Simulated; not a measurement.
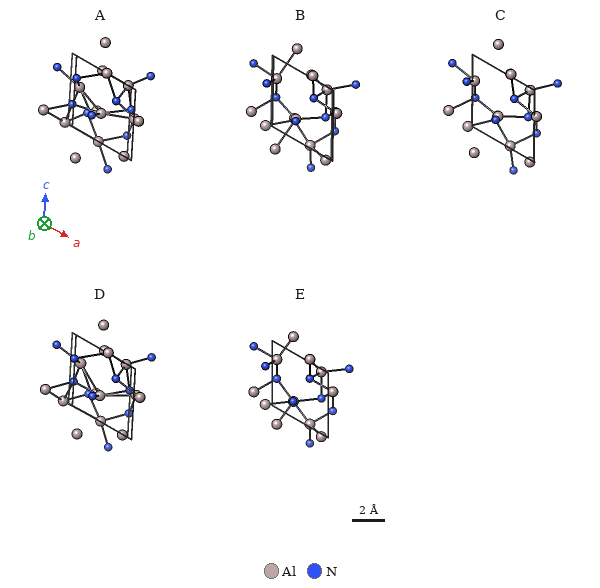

5 geometries from one relaxation of solid AlN (a generated structure, set up in I-4) (coarse preliminary run), in shuffled order. Style: ball-and-stick. Shown: the cell of the calculation, along the b axis.

Method: DFT PBE, scalar-relativistic, plane waves, PAW. Settings: plane-wave cutoff 420 eV; k-point mesh 6 × 6 × 6; occupations gaussian; smearing width 0.1 eV; no spin polarisation; cell and atoms relaxed; force threshold 0.04 eV/Å; at most 70 steps.

Question: Order the frames from highest to lowest energy.

Answer: E, B, C, D, A. They are steps 0, 2, 3, 7, 15, at +1442 meV per atom, +263 meV per atom, +212 meV per atom, +113 meV per atom relative to the last. The energy falls by 1442 meV per atom in 11 accepted moves (15 points after the start). Largest force component: 9.6 eV/Å at the start, 0.029 eV/Å at the end. The pressure goes from 98.05 to 0.18 GPa. The line search rejected the trial steps at points 9, 11 of the run, counted from 0. At 2 points the geometry stayed and the basis and grid were re-selected for the new cell (energy shift of 24.9 meV per atom at most each time). The largest moves relative to the cell, 0.73 Å, are those of Al atoms. By element the largest moves are Al 0.73 Å, N 0.65 Å. The volume changes by +24.6 %, with a = b = c 4.418 → 4.776 Å (+8.1 %), α 109.4° → 105.7°, β 109.4° → 105.7°, γ 109.7° → 117.3°. Some distances before and after: Al–Al 1.835 → 3.314 Å, Al–N 2.958 → 2.004 Å, Al–Al 3.140 → 2.599 Å, N–N 1.835 → 2.234 Å. Near contacts open: Al–Al (1.83 → 3.31 Å). Bond angles that change, for instance: Al–N–Al 94.5° → 144.5°, Al–N–Al 119.3° → 82.1°, N–Al–N 119.3° → 154.8°. The space group (tolerance 0.01 Å) goes from I-4 (No. 82) to I-42m (No. 121).

The PBE cell relaxation behind this (8 atoms in its input) took 83 s (wall time) on one thread of Intel Xeon at 2.7 GHz, with a peak memory of 0.37 GiB. Command: `dft run input.yaml --threads 1 --pin off --max-ram 2560MiB --backend cpu --events-out ev --progress --plain --runs-dir out`. The host was shared, so the time is rough. The program was a development build.
